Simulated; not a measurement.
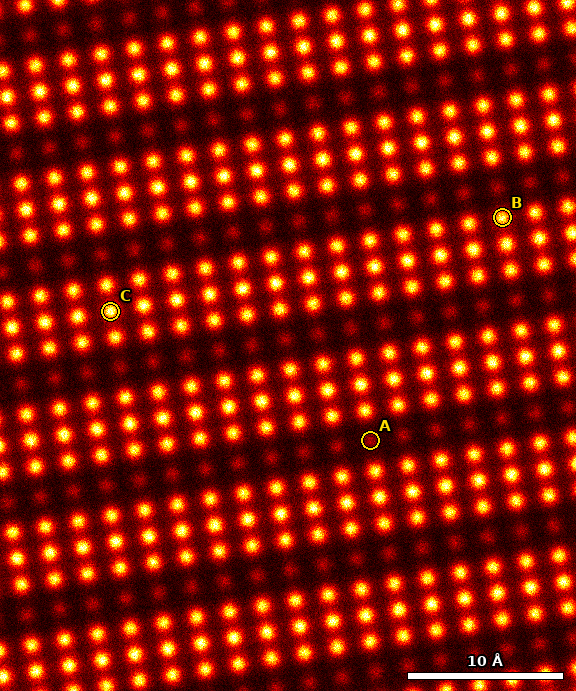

iDPC-like image of NaHoTe2 (R-3m, No. 166) along [210]. Simulated as the projected potential of neutral atoms (B = 0.5 Å²) blurred by a 0.62 Å probe, the thin-sample limit of integrated differential phase contrast. Shot noise was added. Structure: a calculation's starting geometry; the starting structure was generated, so it need not be a known form of this composition.

```
CELL_PARAMETERS angstrom
4.35970 0.00000 0.00000
-2.17985 3.77561 0.00000
0.00000 0.00000 22.33342
ATOMIC_POSITIONS crystal
Na 0.66667 0.33333 0.83333
Ho 0.00000 0.00000 0.00000
Te 0.33333 0.66667 0.92259
Te 0.00000 0.00000 0.74408
Na 0.33333 0.66667 0.16667
Ho 0.66667 0.33333 0.33333
Te 0.00000 0.00000 0.25592
Te 0.66667 0.33333 0.07741
Na 0.00000 0.00000 0.50000
Ho 0.33333 0.66667 0.66667
Te 0.66667 0.33333 0.58925
Te 0.33333 0.66667 0.41075
```

### What lies under each ring?

A: Na (1 Na per 7.55 Å along the beam; about 20 % of the brightest peak). B: Te (1 Te per 7.55 Å along the beam; about 90 % of the brightest peak). C: Ho (1 Ho per 7.55 Å along the beam; the brightest kind). Brightness is counted from the darkest point of the image.

Run time: the calculation behind this (4 atoms in its input, 2 SCF iterations) took 76 s of wall time on 4 threads (processor not recorded). The program was a development build.
